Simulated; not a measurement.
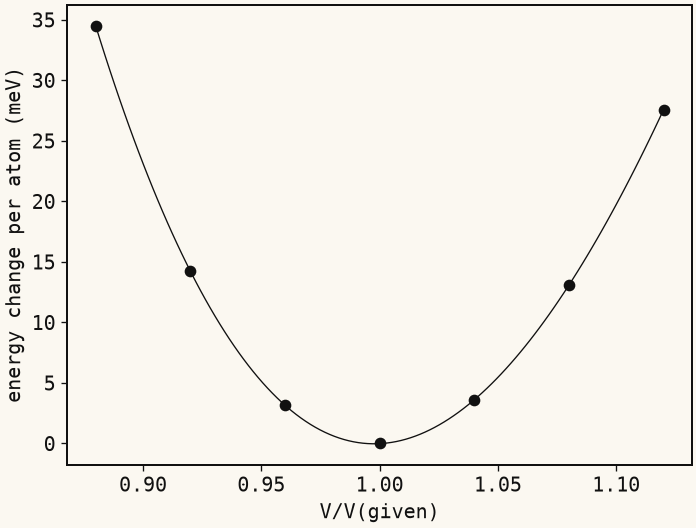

The plot gives the computed energy change per atom against V/V(given).

How it was computed, with an electronic-structure code: plane-wave DFT, scalar-relativistic PAW made under PBE with cores redone for the functional, no dispersion; the given relaxed cell is scaled uniformly, energy at zero smearing counts from the unscaled cell, pressure at the given Fermi-Dirac smearing is positive in compression. Level: PBEsol, no spin polarisation.

For which of these solids was it computed?
A. Ca, Im-3m (No. 229), 40.5 Å³/atom
B. K, P6_3/mmc (No. 194), 71.3 Å³/atom
C. Mo, Fd-3m (No. 227), 22.1 Å³/atom

A, Ca: energy change per atom from 0.00 meV to 34.50 meV, V0 40.4 Å³/atom, B0 16.9 GPa. The others give: Mo, energy change per atom from 0 meV to 141 meV, V0 22.06 Å³/atom, B0 118 GPa; K, energy change per atom from 0.00 meV to 13.48 meV, V0 71.02 Å³/atom, B0 3.71 GPa.

Run times: 21 timed runs behind this (PBEsol equation of state) needed 0.58 to 2.7 s of wall time each (median 0.79 s), on 2 threads of various Arm Neoverse and Intel Xeon processors. The hosts were shared, and the program was a development build.
